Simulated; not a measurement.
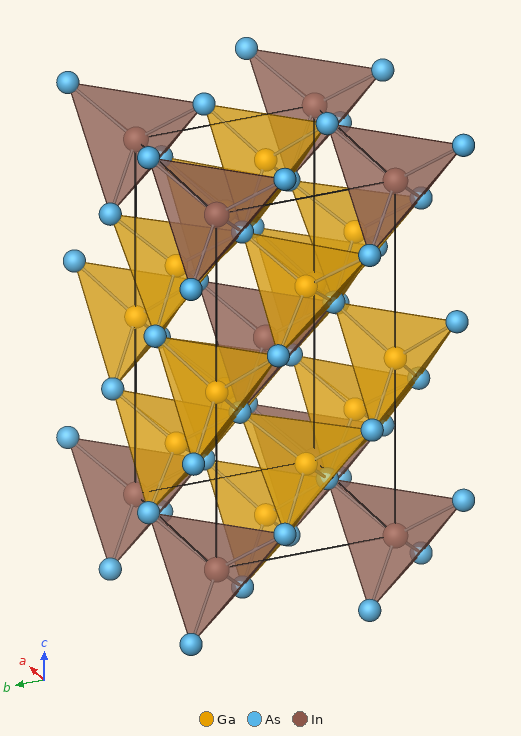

We look at a polyhedral model of the crystal from a general direction. The conventional unit cell is drawn as a box. Some atoms of the next cells are drawn as well.

InGa3As4, space group I-42m (No. 121), a = 5.78 Å, b = 5.78 Å, c = 11.54 Å, α = 90.00°, β = 90.00°, γ = 90.00°.

Theory: difference of finished runs, DFT, PBE, plane waves, PAW. Numerical settings: a kinetic-energy cutoff of 420 eV.

> What is the electronic character?

A semiconductor at this level, with a gap of 0.16 eV.

The cell started as a structure type filled with these elements by a generator (whether the compound takes this form wasn't checked). Earlier steps of the study may have refined or changed the cell and positions. It went into a calculation with the program.
